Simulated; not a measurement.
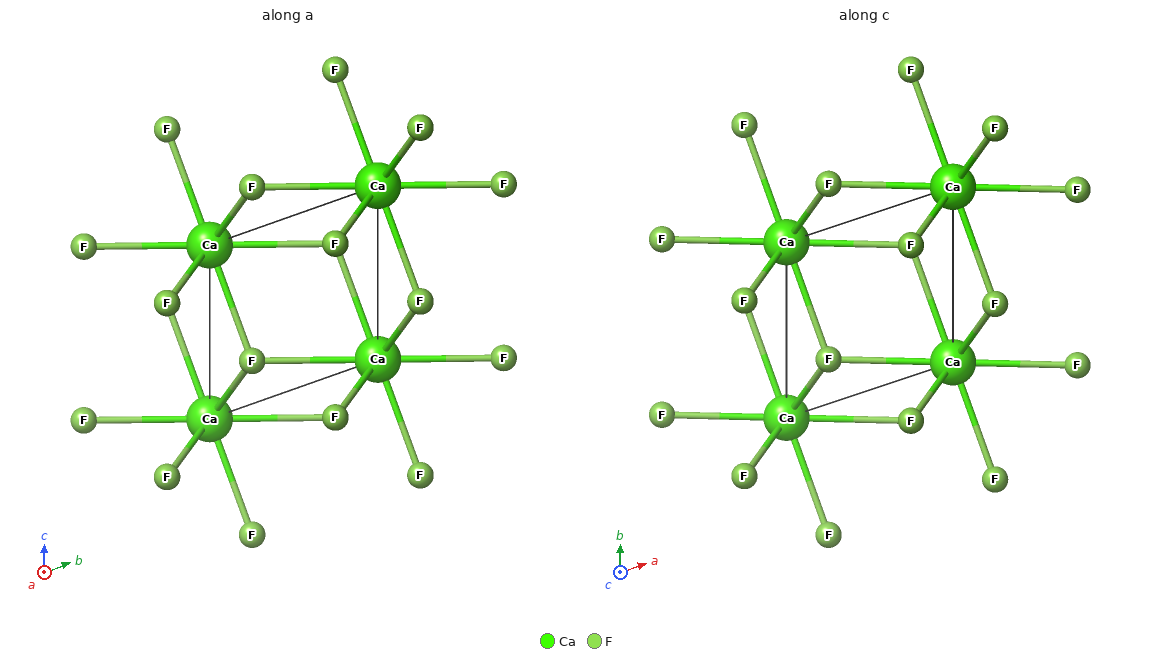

Drawn in the ball-and-stick manner and seen along the a axis and along the c axis. The lines enclose the simulation cell; boundary atoms appear with their images. Some neighbours outside the box are added.

Full input:
```yaml
crystal:
  lattice:
    - [-0.0541199002, 2.7195929737, 2.7195929737]
    - [2.7195929737, -0.0541199002, 2.7195929737]
    - [2.6654730735, 2.6654730735, 0.0]
  atoms:
    - { symbol: Ca, position: [0.0, 0.0, 0.0] }
    - { symbol: F, position: [0.252765116, 0.252765116, 0.247234884] }
    - { symbol: F, position: [0.747234884, 0.747234884, 0.752765116] }
kpoints:
  mp_grid: { grid: [8, 8, 8] }
  band_path:
    path:
      - [0.0, 0.0, 0.0]
      - [0.5, 0.0, 0.5]
      - [0.625, 0.25, 0.625]
      - [0.375, 0.375, 0.75]
      - [0.5, 0.5, 0.5]
      - [0.5, 0.25, 0.75]
    npoints: 1
hamiltonian:
  xc: r2scan
scf:
  occupations: { method: fixed }
  n_extra_bands: 4
output:
  forces: true
  stress: true
  eigenvalues: true
```

Method used: DFT, r2SCAN, plane waves, PAW. It ran with a 500 eV plane-wave basis, k-point mesh 8×8×8, no spin polarisation.

Is the electronic structure metallic or gapped?

An insulator at this level, with a gap of 8.03 eV, indirect; the smallest direct gap is 8.27 eV.

What pressure does the calculation give for this cell?

The computed pressure is 0.1 GPa, close to zero. The stress isn't hydrostatic: its largest component is 1.4 GPa in size.

It goes back to a structure type filled with these elements by a generator (whether the compound takes this form wasn't checked). The cell was then strained or its atoms displaced on purpose. It was run through an electronic-structure code as a DFT input.

Run time: the r2SCAN single point behind this (3 atoms in its input) took 2.5 s on 4 threads (processor not recorded). The program was a development build.
